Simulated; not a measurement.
**Al: density, localisation and related maps**

Input

```
crystal:
  lattice:
    - [2.7630160418, 0.0, 0.0]
    - [0.0, 2.7630160418, 0.0]
    - [0.0, 0.0, 2.6608551303]
  atoms:
    - { symbol: Al, position: [0.5, 0.5, 0.5] }
basis:
  ecutwfc: 420
kpoints:
  mp_grid: { grid: [20, 20, 20] }
hamiltonian:
  xc: pbe
scf:
  occupations: { method: gaussian, width: 0.1 }
output:
  forces: true
  stress: true
  eigenvalues: true
  write_density: true
  write_potential: true
  elf: true
  volumetric_format: npy
relax:
  adjacent_minimum: "off"
  f_tol: 0.01
  max_steps: 80
  cell: { stress_tol: 0.05 }
```

Command:

```sh
dft run input.yaml --threads 1 --pin off --max-ram 2048MiB --backend cpu --events-out ev --progress --plain --runs-dir out
```

Below, planes, directions and counts refer to the conventional cell (a = 2.72 Å, b = 2.72 Å, c = 2.72 Å, α = 90.00°, β = 90.00°, γ = 90.00°).

The fields are those of the relaxed geometry.

Space group Pm-3m; a structure generated by program, which may or may not match a known phase; computed without spin polarisation.

Theory: DFT PBE, scalar-relativistic, plane waves, PAW.

In a PAW calculation such maps are meaningful between the atoms, not at the nuclei.

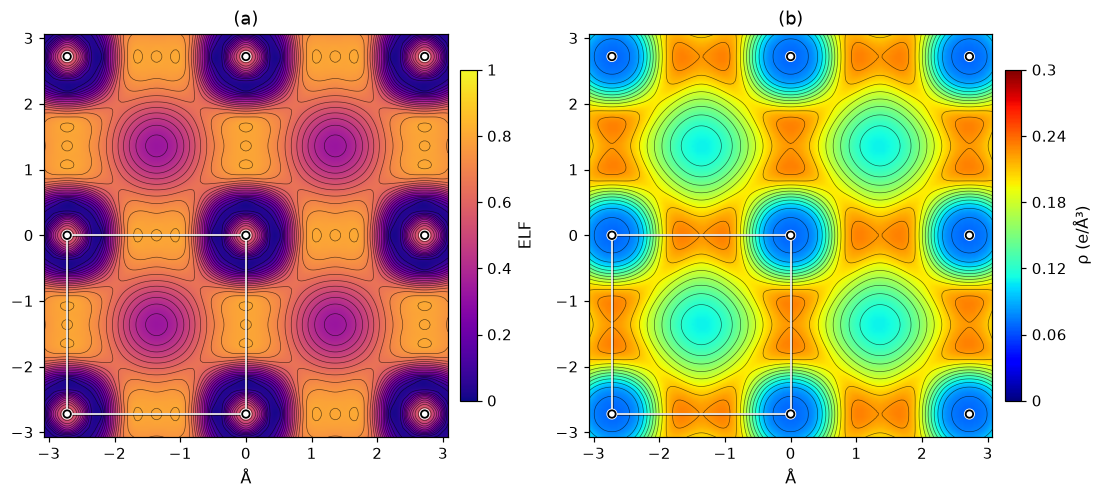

Figure 1. (a) electron localisation function; (b) valence electron density on the (010) plane of the conventional cell. Circles mark the nuclei in the plane (Al).

Q: Describe what can be read from this map.

A: Atoms in the plane: Al.
Al–Al (2.72 Å): ρ is about 0.22 e/Å³ halfway; the ELF peaks at about 0.80 between the atoms.
Between the atoms the lowest density in this plane is 0.11 e/Å³.

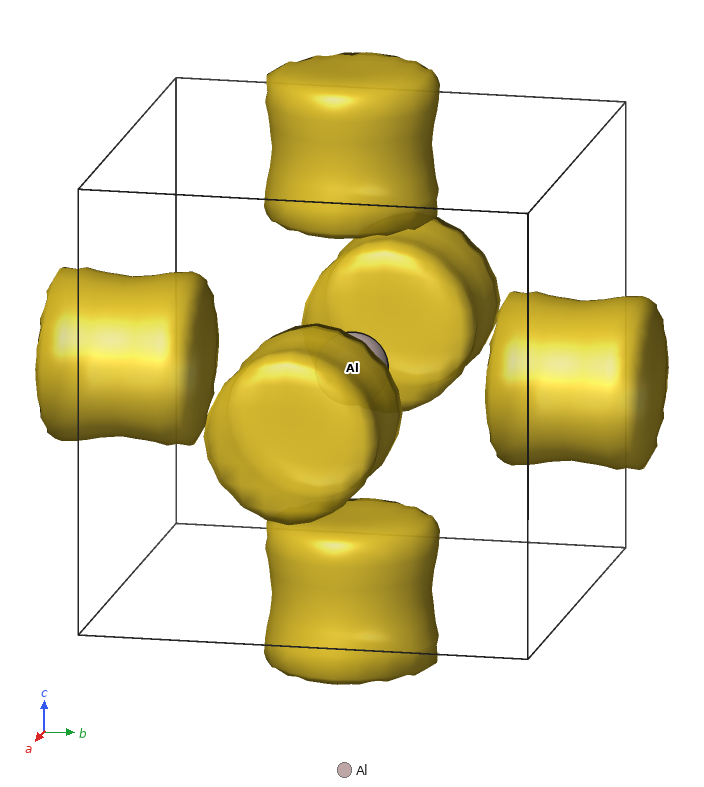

Figure 2. Isosurface of the ELF at 0.7 (yellow), seen slightly off an axis. Core shells and regions of very low density are left out.

Q: Identify the bonds, lone pairs and shells in this picture.

A: The ELF exceeds this value in three regions between bonded Al–Al atoms, counted in one cell of 1 atoms. Regions shared between cells count once.

Q: Does the calculation make it a metal, or give it a gap?

A: It has no gap at the Fermi level in this calculation.

Timing: the PBE cell relaxation behind this needed 28 s (wall time) on one thread of Intel Xeon Platinum 8488C (Sapphire Rapids), with a peak memory of 0.54 GiB. The host was shared, and the program was a development build.
